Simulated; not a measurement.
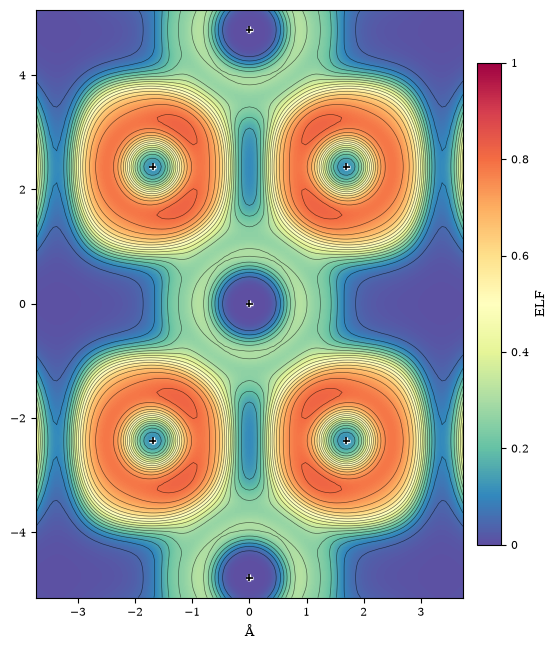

The ELF on a plane through atoms (crosses mark nuclei in the plane).

Computed with an electronic-structure code, DFT, r2SCAN+rVV10, plane waves, PAW.

Candidates:
A. GaP, a = 3.85 Å, b = 3.85 Å, c = 8.50 Å, α = 90.00°, β = 90.00°, γ = 120.00°. Space group P3₂21; a cell that goes back to a database of computed crystals (as listed there, or changed since), not necessarily the ambient phase; started from the HgS-154 prototype, which need not be the ambient phase.
B. MoS2, a = 5.85 Å, b = 5.85 Å, c = 5.85 Å, α = 90.00°, β = 90.00°, γ = 90.00°. Space group Fm-3m; a cell that goes back to a database of computed crystals (as listed there, or changed since), not necessarily the ambient phase; started from the CaF2-225 prototype, which need not be the ambient phase; computed without spin polarisation.
C. SnSe2, a = 6.78 Å, b = 6.78 Å, c = 6.78 Å, α = 90.00°, β = 90.00°, γ = 90.00°. Space group Fm-3m; a cell that goes back to a database of computed crystals (as listed there, or changed since), not necessarily the ambient phase; started from the CaF2-225 prototype, which need not be the ambient phase.

Q: Which system is this?

A: Candidate C: SnSe2 on the (011) plane of the conventional cell, which holds Sn and Se. Sn–Se (2.93 Å): the ELF is about 0.45 at the midpoint and 0.25 at its lowest between the atoms.

Wall-clock times: r2SCAN+rVV10 relaxation (3 atoms), 11 s; r2SCAN+rVV10 single point (2 runs, 3 to 6 atoms), 6 to 26 s each. They ran on 2 threads of AMD EPYC 7R13 (Zen 3). Launch command: `dft run input.yaml --threads 2 --pin off --max-ram 29491MiB --backend cpu --events-out ev --progress --plain --runs-dir out`. The times give a sense of scale, and aren't a controlled comparison. The hosts were shared with other jobs. The program was a development build.
